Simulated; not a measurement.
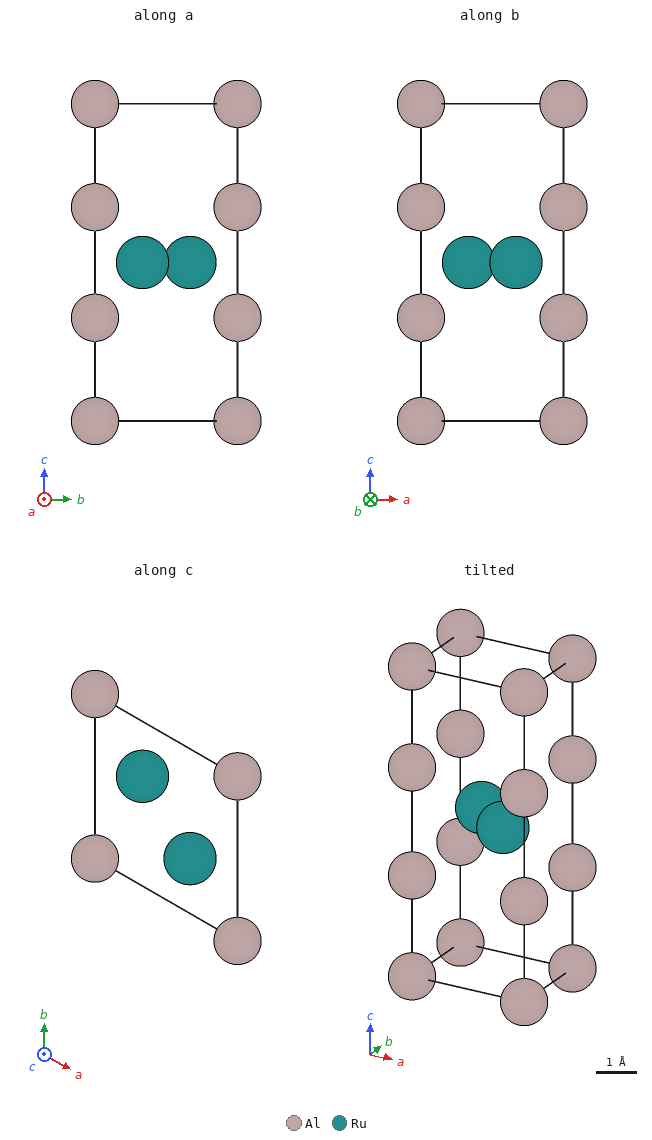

We look at a spheres-only model of the crystal along the a axis, along the b axis, along the c axis and slightly off an axis. Lines trace the edges of the conventional unit cell.

Lattice parameters: a = 4.137 Å, b = 4.137 Å, c = 7.970 Å, α = 90.00°, β = 90.00°, γ = 120.00°. Put a along x and b in the xy plane.

Express the structure as a POSCAR file, with free fractional coordinates to two decimals.

```
Al Ru
1.0
     4.137    0.000    0.000
    -2.068    3.582    0.000
     0.000    0.000    7.970
Al Ru
3 2
Direct
  0.00 0.00 0.67
  0.00 0.00 0.33
  0.00 0.00 0.00
  0.3333 0.6667 0.50
  0.6667 0.3333 0.50
```

Its origin is a random cell made by a generator, so it need not be a real form of the compound. Relaxation method: unnamed code, DFT PBE, scalar-relativistic, plane waves, PAW.

The PBE cell relaxation behind this (5 atoms in its input) needed 1.8 min of wall time on one thread of Intel Xeon at 2.5 GHz (Skylake/Cascade Lake), with a peak memory of 0.52 GiB. The host was shared, so the time is rough. The program was a development build.
